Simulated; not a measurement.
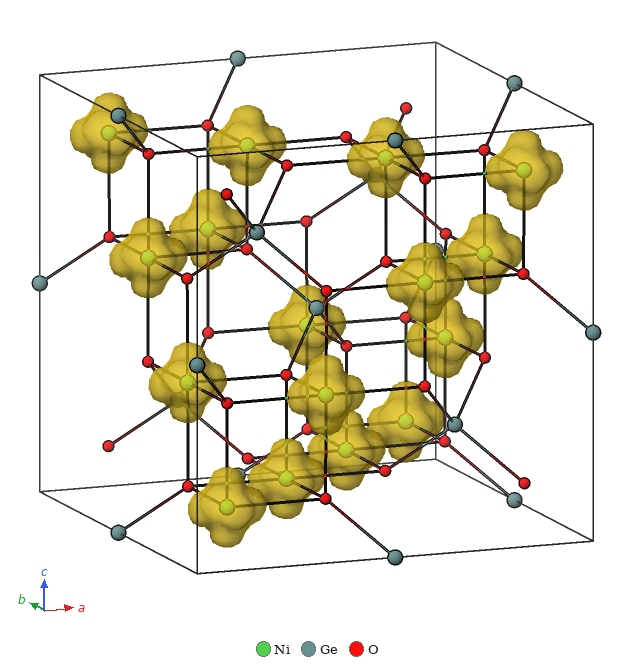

Figure 1: Ni2GeO4. Isosurface of the spin density (up minus down) at +0.3 e/Å³ (yellow), seen slightly off an axis. Sticks mark near contacts.

Space group Fd-3m; a generated structure, not necessarily the stable one; not relaxed (largest force 0.5 eV/Å); computed pressure about 2 GPa in this cell; Hubbard U of 6.2 eV on Ni d only; spin-polarised.

Theory: DFT PBE+U, scalar-relativistic, plane waves, PAW.

Ni2GeO4, 56 atoms, a = 8.32 Å, b = 8.32 Å, c = 8.32 Å, α = 90.00°, β = 90.00°, γ = 90.00°.

Q: Which atoms carry the moments, and with what signs?

A: The largest spin moments sit on Ni: +1.7 μB (×16) in one cell of 56 atoms, with smaller moments on other sites: O (up to +0.10 μB): parallel moments (a ferromagnetic arrangement) in this solution. The cell of the calculation (14 atoms) carries 8.0 μB of net spin moment.

Timing: the PBE+U single point behind this (14 atoms in its input) took 4.9 min (wall time) on one thread of Intel Xeon Platinum 8259CL (Skylake/Cascade Lake), with a peak memory of 1.4 GiB. The host was shared with other jobs. The program was a development build.
